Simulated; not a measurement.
A series of calculations on Sn₂₃O₄₉

## 1. Relaxation

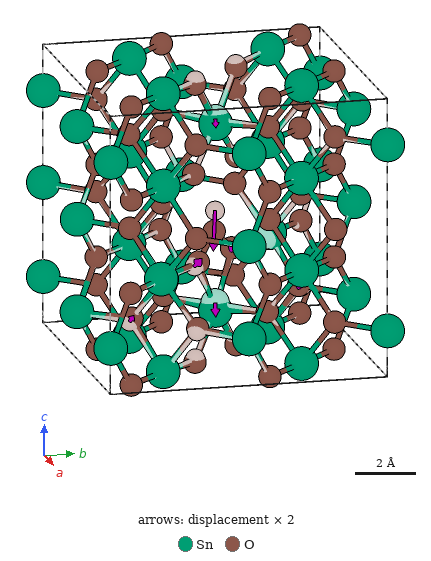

This is a relaxation of a defect cell of composition Sn23O49 (cell charge +2). The starting structure is drawn faded, the final one solid; purple arrows show the displacements, 2 times their true length.

A ball-and-stick model of the cell of the calculation (origin shifted), seen slightly off an axis.

These are results of an electronic-structure code, DFT, PBEsol, PAW, plane waves, not measurements. (plane-wave cutoff 420 eV; k-point mesh 1 × 1 × 1; mesh shifted by (0.25, 0.25, 0.25); no spin polarisation; atoms relaxed in a fixed cell; force threshold 0.03 eV/Å; at most 80 steps)

> Atoms of which element are displaced furthest, and by how much?

Oxygen: up to 0.72 Å, against 0.26 Å for tin.

> What did the optimiser do to the structure, and how much energy did it gain?

The largest move is that of an O atom, 0.72 Å along −c. Largest moves by element: O 0.72 Å, Sn 0.26 Å. The lattice vectors keep their values. Some distances before and after: O–O 2.095 → 1.349 Å, O–O 2.046 → 1.347 Å, O–Sn 2.050 → 2.421 Å, O–Sn 2.086 → 2.421 Å. New near contacts form, among them: O–O (2.05 → 1.35 Å), O–O (2.10 → 1.35 Å). Bond angles that change, for instance: O–Sn–O 78.5° → 58.5°, Sn–O–Sn 131.1° → 118.6°, O–Sn–O 177.7° → 166.5°. After 10 geometry steps the energy has fallen by 2.580 eV per cell of the calculation. Largest force component: 1.1 eV/Å at the start, 0.026 eV/Å at the end. Cost: 14 s on 1 × NVIDIA GB300 Max-Q with 8 threads of Arm Neoverse-V2, peak memory 2 GiB.

Limits of the set-up: the cell is charged, on a uniform background, and energies carry no finite-size correction.

## 2. Relaxation

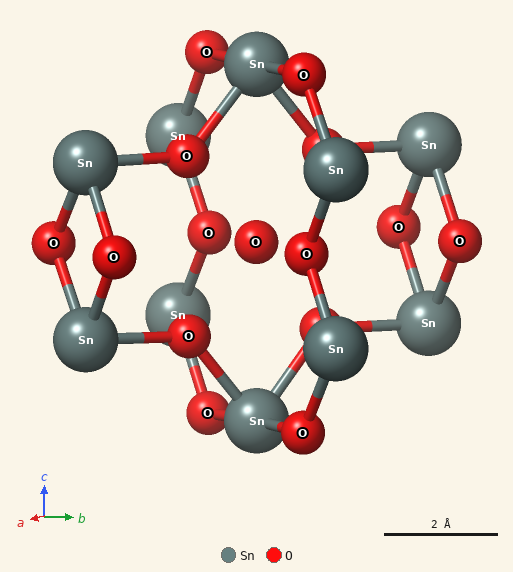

Starting structure of a defect cell of composition Sn23O49. The picture is a ball-and-stick view of the atoms within 4.2 Å of the atom that moves most (axes of the cell of the calculation (origin shifted)), seen slightly off an axis.

Method: DFT, PBEsol, PAW, plane waves.

Settings: plane-wave cutoff 420 eV; k-point mesh 1 × 1 × 1; mesh shifted by (0.25, 0.25, 0.25); no spin polarisation; atoms relaxed in a fixed cell; force threshold 0.03 eV/Å; at most 80 steps.

```
Sn O
1.0
     9.53809    0.00000    0.00000
     0.00000    9.53809    0.00000
     0.00000    0.00000    9.63630
Sn O
23 49
Direct
  0.99576 0.00044 0.99952
  0.00372 0.00216 0.33533
  0.99596 0.99862 0.66616
  0.99922 0.50080 0.99710
  0.00237 0.50026 0.33166
  0.99732 0.50099 0.66507
  0.50077 0.00244 0.99711
  0.50290 0.00011 0.33513
  0.50133 0.00206 0.66387
  0.49808 0.49996 0.00226
  0.49878 0.50043 0.66446
  0.25056 0.25131 0.16526
  0.25030 0.25173 0.49828
  0.24954 0.25137 0.83125
  0.25208 0.75073 0.16826
  0.25088 0.75141 0.50021
  0.24854 0.75366 0.83525
  0.75215 0.25428 0.16894
  0.74955 0.25280 0.49749
  0.75107 0.25192 0.83101
  0.74729 0.75050 0.16995
  0.74912 0.75168 0.50255
  0.74699 0.75406 0.83386
  0.49833 0.49959 0.33417
  0.15217 0.15224 0.99711
  0.15247 0.15026 0.33099
  0.15509 0.15127 0.66554
  0.15419 0.65346 0.99938
  0.15246 0.65418 0.33413
  0.15363 0.65614 0.66541
  0.65369 0.15331 0.99730
  0.65034 0.15255 0.33435
  0.65053 0.15155 0.66796
  0.65407 0.65057 0.00110
  0.64872 0.65553 0.33289
  0.64934 0.65099 0.66590
  0.34534 0.34702 0.99589
  0.34722 0.34970 0.33138
  0.34319 0.34354 0.66596
  0.34423 0.84966 0.99982
  0.34695 0.84887 0.33369
  0.34912 0.85035 0.66658
  0.84690 0.34890 0.99951
  0.84752 0.34703 0.33471
  0.84729 0.34961 0.66595
  0.84898 0.84746 0.00151
  0.84816 0.85038 0.33187
  0.84808 0.84378 0.66453
  0.09460 0.40645 0.16700
  0.09791 0.40448 0.49803
  0.09833 0.39912 0.83479
  0.09900 0.90346 0.16661
  0.09595 0.90602 0.50120
  0.09836 0.90421 0.83358
  0.59559 0.40148 0.16509
  0.60240 0.40101 0.50031
  0.60135 0.40299 0.83561
  0.59757 0.90292 0.16779
  0.59498 0.90538 0.49752
  0.59480 0.90352 0.83338
  0.40009 0.09783 0.16603
  0.40251 0.09774 0.50330
  0.40176 0.09645 0.83613
  0.40529 0.59468 0.16765
  0.40558 0.59948 0.50066
  0.40461 0.59713 0.83102
  0.90759 0.09430 0.16594
  0.90363 0.09524 0.49916
  0.90073 0.09570 0.83507
  0.90507 0.59896 0.16760
  0.90512 0.59728 0.50101
  0.90572 0.59739 0.83413
```

What does the optimiser find from here?

The energy falls by 2.234 eV per cell of the calculation in 11 geometry steps. The largest force component goes from 1.2 to 0.011 eV/Å. The largest move is that of O24, 0.73 Å along −c. By element the largest moves are O 0.73 Å, Sn 0.26 Å. The lattice vectors keep their values. Among the contacts that change: O24–O55 2.095 → 1.364 Å, O24–O64 2.046 → 1.364 Å, Sn18–O55 2.050 → 2.405 Å, Sn15–O64 2.086 → 2.405 Å. New near contacts form, among them: O24–O55 (2.10 → 1.36 Å), O24–O64 (2.05 → 1.36 Å). Among the angles between lasting bonds that change: Sn10–O55–Sn18 131.1° → 119.8°, Sn10–O64–Sn15 128.6° → 119.8°, Sn11–O65–Sn16 129.5° → 133.1°.

History of the run:

| step | E − E(0), meV/atom | largest force component, eV/Å |
| --- | --- | --- |
| 0 | 0.00 | 1.1942 |
| 1 | -9.52 | 0.4103 |
| 2 | -11.47 | 0.3641 |
| 3 | -12.02 | 0.2432 |
| 4 | -13.56 | 0.6857 |
| 5 | -19.35 | 1.2535 |
| 6 | -24.51 | 2.4580 |
| 7 | -29.56 | 0.8950 |
| 8 | -30.64 | 0.3860 |
| 9 | -30.98 | 0.0880 |
| 10 | -31.02 | 0.0334 |
| 11 | -31.03 | 0.0110 |

The end point in the same view:

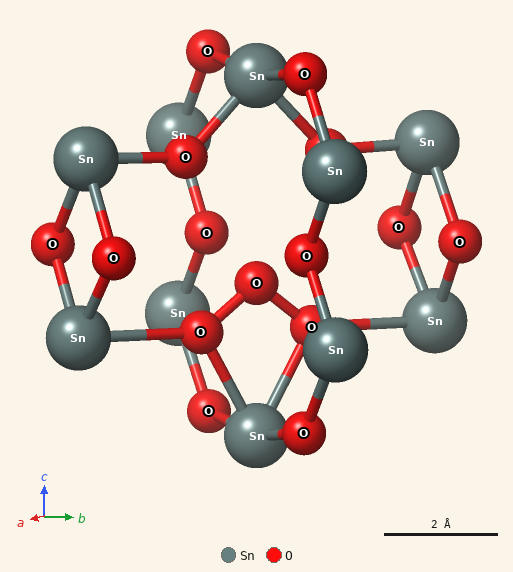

## 3. Defect

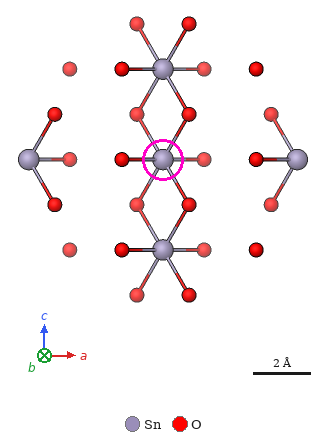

Perfect SnO$_{2}$. A ball-and-stick model of the atoms within 5.4 Å of one point, in a slice 4.2 Å thick across the line of sight, seen along the b axis.

These are results of DFT, PBEsol, PAW, plane waves, not measurements. (plane-wave cutoff 420 eV; k-point mesh 1 × 1 × 1; mesh shifted by (0.25, 0.25, 0.25); no spin polarisation) Fermi-Dirac smearing of 0.01 eV. A uniform background neutralises the charged cell. The axes drawn are those of the host's conventional cell.

A tin atom is replaced by oxygen at the ringed place, in charge state +2. The supercell has 72 sites, and the atoms are relaxed at the host's cell.

Predict the relaxed surroundings of the defect.

Answer. In the host the Sn atom has 6 O at 2.06 to 2.07 Å; the O atom ends with 2 O at 1.35 Å. Of the host's atoms, a tin atom moves furthest from its site, by 0.25 Å. The O atom itself moves about 0.73 Å from where it was put, the exact value depending on how a shift of the host is counted.

The relaxed defect, seen from the same direction:

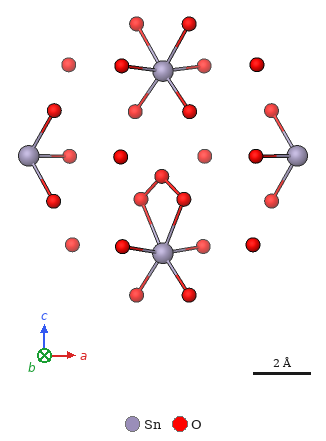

Limits of the set-up: the cell is charged, on a uniform background, and energies carry no finite-size correction.
